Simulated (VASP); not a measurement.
Geometry relaxation of Ge (part 2 of 3)

Continued. System: Ge (P4/mmm, 3 atoms in the cell). Method: Kohn-Sham DFT of a periodic cell, revPBE with D4, VASP PAW PBE potentials, recommended, no spin polarisation (VASP 6.6.1); cutoff 600 eV, 5×5×10 k-mesh, fermi-dirac of 0.05 eV. The structure was built on a prototype by a generator; it need not be a known phase. It belongs to a series of runs on one base structure; here: dispersion = D4.

Geometry of the input (Å; fractional positions):
```
5.2406  0.0000  0.0000
0.0000  5.2406  0.0000
0.0000  0.0000  2.6554
Ge 0.0000  0.0000  0.0000
Ge 0.0000  0.5000  0.0000
Ge 0.5000  0.0000  0.0000
```

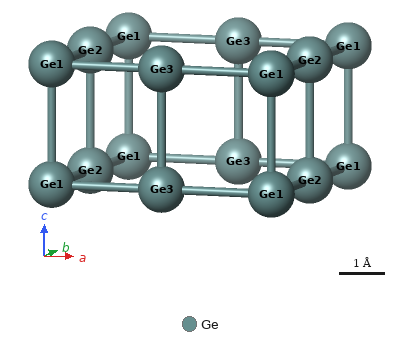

Fig. 1: The geometry at step 1 of the log (ball-and-stick view of the cell of the calculation, seen slightly off an axis; atoms are numbered from 1 in the order of the input).

**Parts of OUTCAR, continued**
```
  FORCE on cell =-STRESS in cart. coord.  units (eV):
  Direction    XX          YY          ZZ          XY          YZ          ZX
  --------------------------------------------------------------------------------------
  -------------------------------------------------------------------------------------
  Total       0.36778     0.36778     2.24782     0.00000    -0.00000     0.00000
  in kB       8.08004     8.08004    49.38438     0.00000    -0.00000     0.00000
  external pressure =       21.85 kB  Pullay stress =        0.00 kB

 VOLUME and BASIS-vectors are now :
 -----------------------------------------------------------------------------
  energy-cutoff  :      600.00
  volume of cell :       72.93
      direct lattice vectors                 reciprocal lattice vectors
     5.240580000  0.000000000  0.000000000     0.190818574  0.000000000  0.000000000
     0.000000000  5.240580000  0.000000000     0.000000000  0.190818574  0.000000000
     0.000000000  0.000000000  2.655360000     0.000000000  0.000000000  0.376596770

 POSITION                                       TOTAL-FORCE (eV/Angst)
 -----------------------------------------------------------------------------------
      0.00000      0.00000      0.00000         0.000000      0.000000      0.000000
      0.00000      2.62029      0.00000         0.000000      0.000000      0.000000
      2.62029      0.00000      0.00000         0.000000      0.000000      0.000000
 -----------------------------------------------------------------------------------
    total drift:                                0.000000      0.000000     -0.000000

  FREE ENERGIE OF THE ION-ELECTRON SYSTEM (eV)
  ---------------------------------------------------
  free  energy   TOTEN  =       -12.6367135934 eV

  energy  without entropy=      -12.6226629254  energy(sigma->0) =      -12.62968826

--------------------------------------- Ionic step        2  -------------------------------------------

 number of electron      41.9999992 magnetization

------------------------ aborting loop because EDIFF is reached ----------------------------------------

  DFT-D4 for vdW energy calculation

  Edisp (eV):   -1.60878

  FORCE on cell =-STRESS in cart. coord.  units (eV):
  Direction    XX          YY          ZZ          XY          YZ          ZX
  --------------------------------------------------------------------------------------
  -------------------------------------------------------------------------------------
  Total      -0.97822    -0.97822    -1.41233     0.00000     0.00000     0.00000
  in kB     -20.49855   -20.49855   -29.59523     0.00000     0.00000     0.00000
  external pressure =      -23.53 kB  Pullay stress =        0.00 kB

 VOLUME and BASIS-vectors are now :
 -----------------------------------------------------------------------------
  energy-cutoff  :      600.00
  volume of cell :       76.46
      direct lattice vectors                 reciprocal lattice vectors
     5.271573782  0.000000000  0.000000000     0.189696671  0.000000000  0.000000000
     0.000000000  5.271573782  0.000000000     0.000000000  0.189696671  0.000000000
     0.000000000 -0.000000000  2.751343028     0.000000000 -0.000000000  0.363458860

 POSITION                                       TOTAL-FORCE (eV/Angst)
 -----------------------------------------------------------------------------------
      0.00000      0.00000      0.00000         0.000000      0.000000      0.000000
      0.00000      2.63579      0.00000         0.000000      0.000000      0.000000
      2.63579      0.00000      0.00000         0.000000     -0.000000      0.000000
 -----------------------------------------------------------------------------------
    total drift:                                0.000000      0.000000     -0.000000

  FREE ENERGIE OF THE ION-ELECTRON SYSTEM (eV)
  ---------------------------------------------------
  free  energy   TOTEN  =       -12.6659205730 eV

  energy  without entropy=      -12.6503660021  energy(sigma->0) =      -12.65814329

--------------------------------------- Ionic step        3  -------------------------------------------

 number of electron      41.9999973 magnetization

------------------------ aborting loop because EDIFF is reached ----------------------------------------

  DFT-D4 for vdW energy calculation

  Edisp (eV):   -1.60619

  FORCE on cell =-STRESS in cart. coord.  units (eV):
  Direction    XX          YY          ZZ          XY          YZ          ZX
  --------------------------------------------------------------------------------------
  -------------------------------------------------------------------------------------
  Total      -0.51866    -0.51866     0.05473     0.00000     0.00000     0.00000
  in kB     -11.01097   -11.01097     1.16182     0.00000     0.00000     0.00000
  external pressure =       -6.95 kB  Pullay stress =        0.00 kB

 VOLUME and BASIS-vectors are now :
 -----------------------------------------------------------------------------
  energy-cutoff  :      600.00
  volume of cell :       75.47
      direct lattice vectors                 reciprocal lattice vectors
     5.262944945  0.000000000  0.000000000     0.190007688  0.000000000  0.000000000
     0.000000000  5.262944945  0.000000000     0.000000000  0.190007688  0.000000000
     0.000000000 -0.000000000  2.724620831     0.000000000 -0.000000000  0.367023546

 POSITION                                       TOTAL-FORCE (eV/Angst)
 -----------------------------------------------------------------------------------
      0.00000      0.00000      0.00000         0.000000     -0.000000      0.000000
      0.00000      2.63147      0.00000         0.000000      0.000000      0.000000
      2.63147      0.00000      0.00000         0.000000      0.000000      0.000000
 -----------------------------------------------------------------------------------
    total drift:                                0.000000      0.000000     -0.000000

  FREE ENERGIE OF THE ION-ELECTRON SYSTEM (eV)
  ---------------------------------------------------
  free  energy   TOTEN  =       -12.6754791739 eV

  energy  without entropy=      -12.6594892893  energy(sigma->0) =      -12.66748423

--------------------------------------- Ionic step        4  -------------------------------------------

 number of electron      41.9999970 magnetization

------------------------ aborting loop because EDIFF is reached ----------------------------------------

  DFT-D4 for vdW energy calculation

  Edisp (eV):   -1.60507

  FORCE on cell =-STRESS in cart. coord.  units (eV):
  Direction    XX          YY          ZZ          XY          YZ          ZX
  --------------------------------------------------------------------------------------
  -------------------------------------------------------------------------------------
  Total      -0.43240    -0.43240     0.27385     0.00000     0.00000     0.00000
  in kB      -9.19419    -9.19419     5.82299     0.00000     0.00000     0.00000
  external pressure =       -4.19 kB  Pullay stress =        0.00 kB

 VOLUME and BASIS-vectors are now :
 -----------------------------------------------------------------------------
  energy-cutoff  :      600.00
  volume of cell :       75.35
      direct lattice vectors                 reciprocal lattice vectors
     5.261909234  0.000000000  0.000000000     0.190045087  0.000000000  0.000000000
     0.000000000  5.261909234  0.000000000     0.000000000  0.190045087  0.000000000
     0.000000000 -0.000000000  2.721413392     0.000000000 -0.000000000  0.367456118

 POSITION                                       TOTAL-FORCE (eV/Angst)
 -----------------------------------------------------------------------------------
      0.00000      0.00000      0.00000         0.000000      0.000000      0.000000
      0.00000      2.63095      0.00000         0.000000      0.000000      0.000000
      2.63095      0.00000      0.00000         0.000000     -0.000000      0.000000
 -----------------------------------------------------------------------------------
    total drift:                                0.000000      0.000000     -0.000000

  FREE ENERGIE OF THE ION-ELECTRON SYSTEM (eV)
  ---------------------------------------------------
  free  energy   TOTEN  =       -12.6754891207 eV

  energy  without entropy=      -12.6594489526  energy(sigma->0) =      -12.66746904

--------------------------------------- Ionic step        5  -------------------------------------------

 number of electron      41.9999972 magnetization

------------------------ aborting loop because EDIFF is reached ----------------------------------------

  DFT-D4 for vdW energy calculation

  Edisp (eV):   -1.60569

  FORCE on cell =-STRESS in cart. coord.  units (eV):
  Direction    XX          YY          ZZ          XY          YZ          ZX
  --------------------------------------------------------------------------------------
  -------------------------------------------------------------------------------------
  Total      -0.47282    -0.47282     0.15490     0.00000     0.00000     0.00000
  in kB     -10.04513   -10.04513     3.29091     0.00000     0.00000     0.00000
  external pressure =       -5.60 kB  Pullay stress =        0.00 kB

 VOLUME and BASIS-vectors are now :
 -----------------------------------------------------------------------------
  energy-cutoff  :      600.00
  volume of cell :       75.41
      direct lattice vectors                 reciprocal lattice vectors
     5.262463444  0.000000000  0.000000000     0.190025073  0.000000000  0.000000000
     0.000000000  5.262463444  0.000000000     0.000000000  0.190025073  0.000000000
     0.000000000 -0.000000000  2.723129696     0.000000000 -0.000000000  0.367224522

 POSITION                                       TOTAL-FORCE (eV/Angst)
 -----------------------------------------------------------------------------------
      0.00000      0.00000      0.00000         0.000000      0.000000      0.000000
      0.00000      2.63123      0.00000         0.000000      0.000000      0.000000
      2.63123      0.00000      0.00000         0.000000     -0.000000      0.000000
 -----------------------------------------------------------------------------------
    total drift:                                0.000000      0.000000     -0.000000

  FREE ENERGIE OF THE ION-ELECTRON SYSTEM (eV)
  ---------------------------------------------------
  free  energy   TOTEN  =       -12.6755141322 eV

  energy  without entropy=      -12.6594998158  energy(sigma->0) =      -12.66750697

--------------------------------------- Ionic step        6  -------------------------------------------

 number of electron      41.9999988 magnetization

 Free energy of the ion-electron system (eV)
  ---------------------------------------------------
  ext. energy  EPLUGINS =         0.00000000
  ---------------------------------------------------
  free energy    TOTEN  =       -11.05965476 eV

  energy without entropy =      -11.04453139  energy(sigma->0) =      -11.05209308

 E-fermi :   4.0728     XC(G=0):  -9.5166     alpha+bet : -9.4558

 val. band max:        4.0545232400   @ k =   0.4000   0.0000   0.3000
 cond. band min:       4.1337067417   @ k =   0.2000   0.0000   0.5000
 fundamental gap:      0.0791835017
 Fermi energy:         4.0727924009

 k-point     1 :       0.0000    0.0000    0.0000
  band No.  band energies     occupation
      1     -20.8040      2.00000
      2     -20.7780      2.00000
      3     -20.7595      2.00000
      4     -20.7512      2.00000
      5     -20.7240      2.00000
      6     -20.6770      2.00000
      7     -20.6480      2.00000
      8     -20.6480      2.00000
      9     -20.6120      2.00000
     10     -20.6120      2.00000
     11     -20.5721      2.00000
     12     -20.5009      2.00000
     13     -20.4712      2.00000
     14     -20.4712      2.00000
     15     -20.4458      2.00000
     16      -8.1237      2.00000
     17      -4.5940      2.00000
     18      -2.0228      2.00000
     19      -0.7857      2.00000
     20      -0.7857      2.00000
     21       4.3297      0.01167
     22       4.3297      0.01167
     23       8.2344      0.00000
     24       8.5773      0.00000
     25      10.7042      0.00000

 k-point     2 :       0.2000    0.0000    0.0000
  band No.  band energies     occupation
      1     -20.7943      2.00000
      2     -20.7718      2.00000
      3     -20.7596      2.00000
      4     -20.7445      2.00000
      5     -20.7180      2.00000
      6     -20.6790      2.00000
      7     -20.6479      2.00000
      8     -20.6479      2.00000
      9     -20.6120      2.00000
     10     -20.6071      2.00000
     11     -20.5806      2.00000
     12     -20.5051      2.00000
     13     -20.4762      2.00000
     14     -20.4713      2.00000
     15     -20.4596      2.00000
     16      -7.9633      2.00000
     17      -4.9868      2.00000
     18      -2.7607      2.00000
     19      -0.6831      2.00000
     20       0.7990      2.00000
     21       3.7647      1.99579
     22       3.9645      1.79429
     23       9.1982      0.00000
     24       9.6368      0.00000
     25      10.5123      0.00000

 k-point     3 :       0.4000    0.0000    0.0000
  band No.  band energies     occupation
      1     -20.7882      2.00000
      2     -20.7642      2.00000
      3     -20.7594      2.00000
      4     -20.7073      2.00000
      5     -20.7055      2.00000
      6     -20.6848      2.00000
      7     -20.6479      2.00000
      8     -20.6477      2.00000
      9     -20.6121      2.00000
     10     -20.6094      2.00000
     11     -20.5984      2.00000
     12     -20.5122      2.00000
     13     -20.4852      2.00000
     14     -20.4813      2.00000
     15     -20.4713      2.00000
     16      -7.5908      2.00000
     17      -5.7695      2.00000
     18      -3.0728      2.00000
     19      -0.4892      2.00000
     20       2.6556      2.00000
     21       3.0366      2.00000
     22       4.2577      0.04833
     23       7.0714      0.00000
     24      11.2107      0.00000
     25      11.2724      0.00000

 k-point     4 :       0.2000    0.2000    0.0000
  band No.  band energies     occupation
      1     -20.7780      2.00000
      2     -20.7704      2.00000
      3     -20.7587      2.00000
      4     -20.7404      2.00000
      5     -20.7123      2.00000
      6     -20.6804      2.00000
      7     -20.6482      2.00000
      8     -20.6475      2.00000
      9     -20.6076      2.00000
     10     -20.6068      2.00000
     11     -20.5870      2.00000
     12     -20.5096      2.00000
     13     -20.4763      2.00000
     14     -20.4762      2.00000
     15     -20.4756      2.00000
     16      -7.7958      2.00000
     17      -5.1505      2.00000
     18      -3.6014      2.00000
     19       0.5365      2.00000
     20       1.1059      2.00000
     21       2.7658      2.00000
     22       4.7414      0.00000
     23       8.9276      0.00000
     24      10.3110      0.00000
     25      10.6939      0.00000

 k-point     5 :       0.4000    0.2000    0.0000
  band No.  band energies     occupation
      1     -20.7714      2.00000
      2     -20.7640      2.00000
      3     -20.7536      2.00000
      4     -20.7075      2.00000
      5     -20.7001      2.00000
      6     -20.6848      2.00000
      7     -20.6483      2.00000
      8     -20.6472      2.00000
      9     -20.6116      2.00000
     10     -20.6073      2.00000
     11     -20.5984      2.00000
     12     -20.5174      2.00000
     13     -20.5020      2.00000
     14     -20.4852      2.00000
     15     -20.4763      2.00000
     16      -7.3967      2.00000
     17      -5.7422      2.00000
     18      -4.1048      2.00000
     19       0.9726      2.00000
     20       1.7101      2.00000
     21       3.6531      1.99955
     22       4.8731      0.00000
     23       7.1185      0.00000
     24      10.2333      0.00000
     25      10.7391      0.00000

 [... the levels of 18 k-points are left out ...]

 k-point    24 :       0.4000    0.4000    0.3000
  band No.  band energies     occupation
      1     -20.7123      2.00000
      2     -20.7059      2.00000
      3     -20.6930      2.00000
      4     -20.6896      2.00000
      5     -20.6861      2.00000
      6     -20.6815      2.00000
      7     -20.6465      2.00000
      8     -20.6432      2.00000
      9     -20.6385      2.00000
     10     -20.6321      2.00000
     11     -20.5316      2.00000
     12     -20.5298      2.00000
     13     -20.5296      2.00000
     14     -20.5214      2.00000
     15     -20.5042      2.00000
     16      -5.2166      2.00000
     17      -4.0782      2.00000
     18      -3.6480      2.00000
     19       2.6545      2.00000
     20       3.6452      1.99961
     21       4.3028      0.01991
     22       4.6798      0.00001
     23       5.1728      0.00000
     24       6.4182      0.00000
     25       7.2073      0.00000

 [... further k-points ...]

------------------------ aborting loop because EDIFF is reached ----------------------------------------

  DFT-D4 for vdW energy calculation

  Edisp (eV):   -1.61988

  FORCE on cell =-STRESS in cart. coord.  units (eV):
  Direction    XX          YY          ZZ          XY          YZ          ZX
  --------------------------------------------------------------------------------------
  -------------------------------------------------------------------------------------
  Total      -0.03452    -0.03452    -0.05518     0.00000    -0.00000     0.00000
  in kB      -0.73920    -0.73920    -1.18181     0.00000    -0.00000     0.00000
  external pressure =       -0.89 kB  Pullay stress =        0.00 kB

 VOLUME and BASIS-vectors are now :
 -----------------------------------------------------------------------------
  energy-cutoff  :      600.00
  volume of cell :       74.81
      direct lattice vectors                 reciprocal lattice vectors
     5.227393906  0.000000000  0.000000000     0.191299913  0.000000000  0.000000000
     0.000000000  5.227393906 -0.000000000     0.000000000  0.191299913  0.000000000
     0.000000000 -0.000000000  2.737706143     0.000000000  0.000000000  0.365269298

 POSITION                                       TOTAL-FORCE (eV/Angst)
 -----------------------------------------------------------------------------------
      0.00000     -0.00000      2.73771         0.000000     -0.000000      0.000000
      0.00000      2.61370      2.73771         0.000000      0.000000      0.000000
      2.61370      5.22739     -0.00000         0.000000     -0.000000      0.000000
 -----------------------------------------------------------------------------------
    total drift:                                0.000000      0.000000     -0.000000

  FREE ENERGIE OF THE ION-ELECTRON SYSTEM (eV)
  ---------------------------------------------------
  free  energy   TOTEN  =       -12.6795316125 eV

  energy  without entropy=      -12.6644082413  energy(sigma->0) =      -12.67196993

 reached required accuracy - stopping structural energy minimisation
```

**CONTCAR**
```
Ge
   1.00000000000000
     5.2273939062647257    0.0000000000000000    0.0000000000000000
     0.0000000000000000    5.2273939062647257   -0.0000000000000000
     0.0000000000000000   -0.0000000000000000    2.7377061429747629
  Ge
     3
Direct
     0.0000000000000000    0.0000000000000000    1.0000000000000000
     0.0000000000000000    0.5000000000000000    1.0000000000000000
     0.5000000000000000    1.0000000000000000    0.0000000000000000

  0.00000000E+00  0.00000000E+00  0.00000000E+00
  0.00000000E+00  0.00000000E+00  0.00000000E+00
  0.00000000E+00  0.00000000E+00  0.00000000E+00
```

**Trajectory as extended XYZ (Å, eV, eV/Å), 6 frames, from step=0 to step=5**
```
3
Lattice="5.2406 0.0000 0.0000 0.0000 5.2406 0.0000 0.0000 0.0000 2.6554" Properties=species:S:1:pos:R:3:forces:R:3 step=0 energy=-12.63671
Ge    0.0000    0.0000    0.0000    0.0000   0.0000   0.0000
Ge    0.0000    2.6203    0.0000    0.0000   0.0000   0.0000
Ge    2.6203    0.0000    0.0000    0.0000   0.0000   0.0000
3
Lattice="5.2716 0.0000 0.0000 0.0000 5.2716 0.0000 0.0000 -0.0000 2.7513" Properties=species:S:1:pos:R:3:forces:R:3 step=1 energy=-12.66592
Ge    0.0000    0.0000    0.0000    0.0000   0.0000   0.0000
Ge    0.0000    2.6358    0.0000    0.0000   0.0000   0.0000
Ge    2.6358    0.0000    0.0000    0.0000   0.0000   0.0000
3
Lattice="5.2629 0.0000 0.0000 0.0000 5.2629 0.0000 0.0000 -0.0000 2.7246" Properties=species:S:1:pos:R:3:forces:R:3 step=2 energy=-12.67548
Ge    0.0000    0.0000    0.0000    0.0000   0.0000   0.0000
Ge    0.0000    2.6315    0.0000    0.0000   0.0000   0.0000
Ge    2.6315    0.0000    0.0000    0.0000   0.0000   0.0000
```

Time and hardware: the revPBE+D4 cell relaxation behind this (3 atoms in its input) took 2.5 min of wall time on one MPI rank of Intel Xeon Platinum 8559C (Emerald Rapids). Launch command: `mpirun -np 1 vasp_std > vasp.out`. The host was shared with other jobs, which can slow a run.
